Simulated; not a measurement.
# Two runs on Pd

System: Pd (4 atoms in the cell).
Method of run A: DFT, BLYP, plane waves (420 eV) with PAW, scalar-relativistic, no spin polarisation.

Text and figures count atoms from 1; the logs count them from 0 in places.

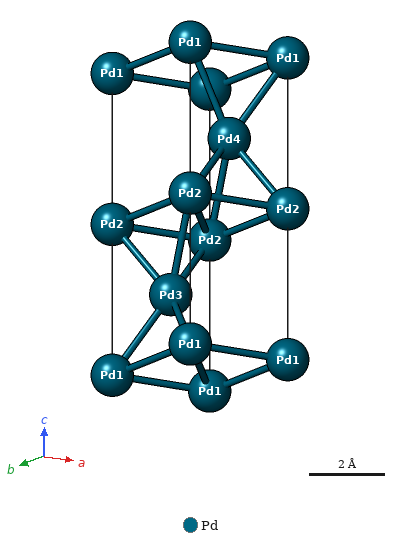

**Figure 1.** The structure (ball-and-stick view of the cell of the calculation, seen at an oblique angle; atoms are numbered from 1 in the order of the input). Near neighbours in the crystal (not all of them lie inside the picture): Pd has 12 Pd at 2.76 to 2.78 Å.

### Input, run A
```yaml
crystal:
  lattice:
    - [2.7634504525, 0.0, 0.0]
    - [-1.3817252263, 2.393218294, 0.0]
    - [0.0, 0.0, 9.1294384778]
  atoms:
    - { symbol: Pd, position: [0.0, 0.0, 0.0] }
    - { symbol: Pd, position: [1.0, 0.0, 0.5] }
    - { symbol: Pd, position: [0.3333333333, 0.6666666667, 0.25] }
    - { symbol: Pd, position: [0.6666666667, 0.3333333333, 0.75] }
hamiltonian:
  xc: blyp
  pseudopotentials:
    kind: paw
    paw:
      Pd: "pseudopotentials/Pd.paw"
basis:
  ecutwfc: 420
  fft_grid_basis: typed
kpoints:
  mp_grid: { grid: [14, 14, 4], shift: [0, 0, 0] }
magnetization:
  spin_polarized: false
scf:
  occupations: { method: fermi_dirac, width: 0.1 }
  lower_state_search: "off"
output:
  stress: true
```

Hardware: 2 threads of an Arm (aarch64) CPU, shared host.

### Output, shortened to warnings, some set-up lines, iterations and results (run A)
```
Basis set: ecut = 420 eV, 1177 PW (Γ), exchange–correlation on 40×40×128 points (8 copies of the dense FFT grid, shifted against one another)
Symmetry: 24 space group operations
k-points: 72 of 784
Initial density: superposition of atomic densities (neutral atoms: chi_scale 0, normalization atom), corrected by the library's trained network
[...]
SCF iter   1: F=—  HF=-27950.279563 eV  |F-HF|=—  |Δ(HF+E_count)|=         —  Δρ=1.56e-2  dr2=1.53e-1  ethr=1.77e-3  ⟨swp⟩=5.3  Hψ=10632  notcnv=0
SCF iter   2: F=—  HF=-27950.251713 eV  |F-HF|=—  |Δ(HF+E_count)|=   2.79e-2  Δρ=6.91e-3  dr2=2.98e-2  ethr=2.13e-4  ⟨swp⟩=1.2  Hψ=3651  notcnv=0
SCF iter   3: F=—  HF=-27950.247096 eV  |F-HF|=—  |Δ(HF+E_count)|=   4.62e-3  Δρ=1.96e-3  dr2=2.13e-3  ethr=4.13e-5  ⟨swp⟩=2.5  Hψ=4131  notcnv=0
SCF iter   4: F=—  HF=-27950.247302 eV  |F-HF|=—  |Δ(HF+E_count)|=   2.05e-4  Δρ=3.86e-4  dr2=6.12e-5  ethr=2.95e-6  ⟨swp⟩=2.0  Hψ=4011  notcnv=0
SCF iter   5: F=—  HF=-27950.247330 eV  |F-HF|=—  |Δ(HF+E_count)|=   2.87e-5  Δρ=8.57e-5  dr2=4.23e-6  ethr=8.50e-8  ⟨swp⟩=2.0  Hψ=4239  notcnv=0
SCF iter   6: F=—  HF=-27950.247333 eV  |F-HF|=—  |Δ(HF+E_count)|=   2.24e-6  Δρ=2.10e-5  dr2=1.81e-7  ethr=5.88e-9  ⟨swp⟩=2.0  Hψ=4292  notcnv=0
SCF iter   7: F=-27950.247333 eV  HF=-27950.247333 eV  |F-HF|=4.97e-9  |Δ(HF+E_count)|=   8.18e-8  Δρ=6.39e-6  dr2=2.01e-8  ethr=1.39e-10  ⟨swp⟩=4.0  Hψ=9796  notcnv=0
SCF 1 converged in 7 iterations: F = -27950.247333 eV  dr2 = 2.01e-8
SCF converged after 7 iterations
Free energy (F): -27950.247333 eV
Harris-Foulkes:  -27950.247333 eV  (|F-HF|=4.97e-9)
Internal energy: -27949.975306 eV  (E = F + TS)
E sigma→0 (E₀):  -27950.111320 eV
Entropy (-TS):   -0.272026 eV (-68.007 meV/atom)
Fermi energy:    19.710180 eV
--- Per-component energies (eV) ---
  E_band       = -546.178385
  E_kinetic    = 2059.276048
  E_local      = -7136.501400  (includes V_loc(G=0)·N_el)
  E_nonlocal   = 863.922551
  E_hartree    = 2904.521395
  E_xc         = -664.389598
  E_vxc        = -832.272872  (∫ρ·V_xc dr)
  E_paw        = -15072.506732  (= ΣΔE_a)
  E_vpaw       = -1309.656501  (= ΣTr[D̂ρ^β])
  E_aug_tail   = 0.000857  (compensation charges beyond the density's cutoff)
  E_ewald      = -10904.645740
  E_core_change = 0.347311  (= ΣΔE_core)
  E_smearing   = -0.272026  (= −TS)
  E_closure    = -0.000000  (closes the sum)
  Σ components = -27950.247333   (vs F -27950.247333, Δ=0.00e0)
--- Stress (GPa, compression-positive) ---
       14.216797      -0.000000      -0.000000
       -0.000000      14.216797       0.000000
       -0.000000       0.000000      13.338942
  P = ⅓ Tr σ = 13.9242 GPa (139.242 kbar)
```

For run B the input was changed thus:
```diff
-    - [2.7634504525, 0.0, 0.0]
-    - [-1.3817252263, 2.393218294, 0.0]
-    - [0.0, 0.0, 9.1294384778]
+    - [2.7228055711, 0.0, 0.0]
+    - [-1.3614027856, 2.3580187941, 0.0]
+    - [0.0, 0.0, 8.9951625244]
```

How does run B compare with run A?

With the same functional and potentials, run B lies 77.1 meV per atom higher. The pressure goes from 13.92 to 24.15 GPa. The volume per atom goes from 15.09 to 14.44 Å³. The cell is scaled evenly with the atoms at fixed fractional positions, so −ΔP/Δ ln V estimates the bulk modulus midway between the two volumes: about 230 GPa. The number of SCF iterations is the same. The plane waves at Γ go from 1177 to 1153.

### Output, shortened to warnings, some set-up lines, iterations and results (run B)
```
Basis set: ecut = 420 eV, 1153 PW (Γ), exchange–correlation on 40×40×128 points (8 copies of the dense FFT grid, shifted against one another)
Symmetry: 24 space group operations
k-points: 72 of 784
Initial density: superposition of atomic densities (neutral atoms: chi_scale 0, normalization atom), corrected by the library's trained network
[...]
SCF iter   1: F=—  HF=-27949.975959 eV  |F-HF|=—  |Δ(HF+E_count)|=         —  Δρ=1.68e-2  dr2=1.67e-1  ethr=1.77e-3  ⟨swp⟩=5.4  Hψ=10788  notcnv=0
SCF iter   2: F=—  HF=-27949.944398 eV  |F-HF|=—  |Δ(HF+E_count)|=   3.16e-2  Δρ=7.45e-3  dr2=3.25e-2  ethr=2.33e-4  ⟨swp⟩=1.5  Hψ=3809  notcnv=0
SCF iter   3: F=—  HF=-27949.938861 eV  |F-HF|=—  |Δ(HF+E_count)|=   5.54e-3  Δρ=2.05e-3  dr2=2.17e-3  ethr=4.52e-5  ⟨swp⟩=2.3  Hψ=4069  notcnv=0
SCF iter   4: F=—  HF=-27949.939028 eV  |F-HF|=—  |Δ(HF+E_count)|=   1.67e-4  Δρ=4.05e-4  dr2=6.42e-5  ethr=3.02e-6  ⟨swp⟩=2.0  Hψ=3904  notcnv=0
SCF iter   5: F=—  HF=-27949.939056 eV  |F-HF|=—  |Δ(HF+E_count)|=   2.79e-5  Δρ=8.85e-5  dr2=4.37e-6  ethr=8.92e-8  ⟨swp⟩=2.0  Hψ=4220  notcnv=0
SCF iter   6: F=—  HF=-27949.939058 eV  |F-HF|=—  |Δ(HF+E_count)|=   2.12e-6  Δρ=2.30e-5  dr2=1.92e-7  ethr=6.07e-9  ⟨swp⟩=2.0  Hψ=4249  notcnv=0
SCF iter   7: F=-27949.939058 eV  HF=-27949.939058 eV  |F-HF|=7.86e-9  |Δ(HF+E_count)|=   8.38e-8  Δρ=6.80e-6  dr2=2.33e-8  ethr=1.39e-10  ⟨swp⟩=4.0  Hψ=9882  notcnv=0
SCF 1 converged in 7 iterations: F = -27949.939058 eV  dr2 = 2.33e-8
SCF converged after 7 iterations
Free energy (F): -27949.939058 eV
Harris-Foulkes:  -27949.939058 eV  (|F-HF|=7.86e-9)
Internal energy: -27949.677877 eV  (E = F + TS)
E sigma→0 (E₀):  -27949.808467 eV
Entropy (-TS):   -0.261181 eV (-65.295 meV/atom)
Fermi energy:    20.902355 eV
--- Per-component energies (eV) ---
  E_band       = -471.876701
  E_kinetic    = 2063.860128
  E_local      = -6887.892373  (includes V_loc(G=0)·N_el)
  E_nonlocal   = 863.813865
  E_hartree    = 2816.595706
  E_xc         = -666.170594
  E_vxc        = -834.745667  (∫ρ·V_xc dr)
  E_paw        = -15072.807109  (= ΣΔE_a)
  E_vpaw       = -1310.115128  (= ΣTr[D̂ρ^β])
  E_aug_tail   = 0.000835  (compensation charges beyond the density's cutoff)
  E_ewald      = -11067.425645
  E_core_change = 0.347311  (= ΣΔE_core)
  E_smearing   = -0.261181  (= −TS)
  E_closure    = 0.000000  (closes the sum)
  Σ components = -27949.939058   (vs F -27949.939058, Δ=0.00e0)
--- Stress (GPa, compression-positive) ---
       24.526514      -0.000000      -0.000000
       -0.000000      24.526514      -0.000000
       -0.000000      -0.000000      23.408872
  P = ⅓ Tr σ = 24.1540 GPa (241.540 kbar)
```

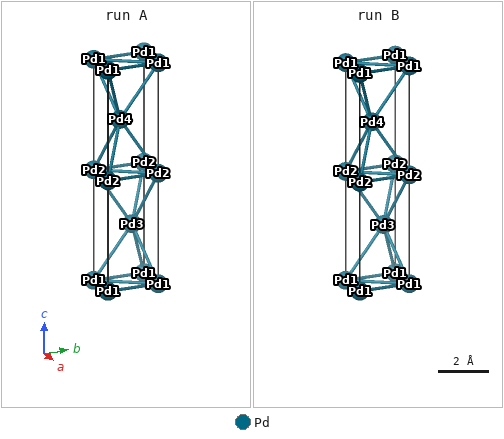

**Figure 2.** The two input geometries at one scale (ball-and-stick view of the cell of the calculation, seen slightly off an axis). No atom moves by more than 0.005 Å relative to the cell. The drawn cell changes as follows: a = b 2.763 → 2.723 Å (−1.5 %), c 9.129 → 8.995 Å (−1.5 %); the volume changes by −4.3 %. Among the contacts that change: Pd1–Pd3 2.785 → 2.744 Å, Pd1–Pd1 2.763 → 2.723 Å.

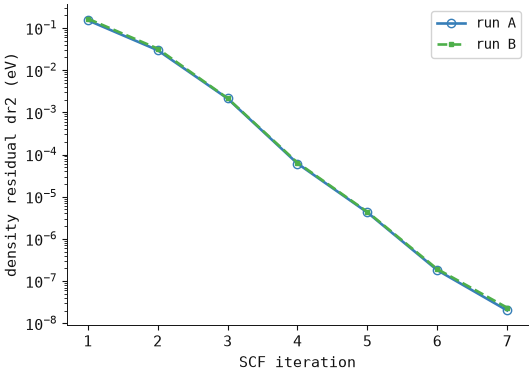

**Figure 3.** Convergence of the two runs: density residual dr2 against the SCF iteration. Run A takes 7 iterations in all, and run B takes 7.

### The two runs side by side

```csv
quantity,run A,run B
outcome,converged,converged
free energy per atom (eV),−6987.5618,−6987.4848
"energy per atom, smearing taken to zero (eV)",−6987.5278,−6987.4521
pressure (GPa),13.92,24.15
volume per atom (Å³),15.09,14.44
SCF iterations,7,7
irreducible k-points,72,72
plane waves at Γ,1177,1153
wall time (shared host),3 s,2.9 s
```

For run A: The cell is under a pressure of 13.9 GPa at this level, so it is not at its volume of zero pressure. For run B: The cell is under a pressure of 24 GPa at this level, so it is not at its volume of zero pressure.
